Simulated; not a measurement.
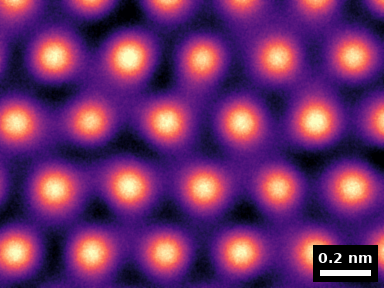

Z-contrast image of EuBr₃ (Fm-3m, No. 225). Simulated incoherent Z contrast: every atom adds Z^1.7 spread by a probe of 1.30 Å full width; channelling and multiple scattering are left out. The probe carries 25 % of its weight in a tail 2.5 times as wide. The display is stretched by a gamma of 0.8; percentages refer to the linear signal. Shot noise and the speckle of an amorphous layer were added. Atomic positions: a calculation's starting geometry; the starting structure was generated, so it need not be a known form of this composition.

```
Eu Br
1.0
     7.43629    0.00000    0.00000
     0.00000    7.43629    0.00000
     0.00000    0.00000    7.43629
Eu Br
4 12
Direct
  0.00000 0.00000 0.00000
  0.00000 0.50000 0.50000
  0.50000 0.00000 0.50000
  0.50000 0.50000 0.00000
  0.50000 0.00000 0.00000
  0.25000 0.75000 0.75000
  0.25000 0.25000 0.75000
  0.50000 0.50000 0.50000
  0.25000 0.25000 0.25000
  0.25000 0.75000 0.25000
  0.00000 0.00000 0.50000
  0.75000 0.75000 0.25000
  0.75000 0.25000 0.25000
  0.00000 0.50000 0.00000
  0.75000 0.25000 0.75000
  0.75000 0.75000 0.75000
```

Q: Which beam direction gives this image, [211], [111], [001] or [210]? (Directions equivalent by symmetry count as one.)

A: [111]. The projected cells are 2.63 × 4.29 Å, 90° for [211]; 3.04 × 3.04 Å, 120° for [111]; 3.72 × 3.72 Å, 90° for [001]; 1.66 × 3.72 Å, 90° for [210], and the image repeats as the [111] one does.

The run behind this (4 atoms in its input, 2 SCF iterations) took 24 s (wall time) on 4 threads (processor not recorded). The program was a development build.
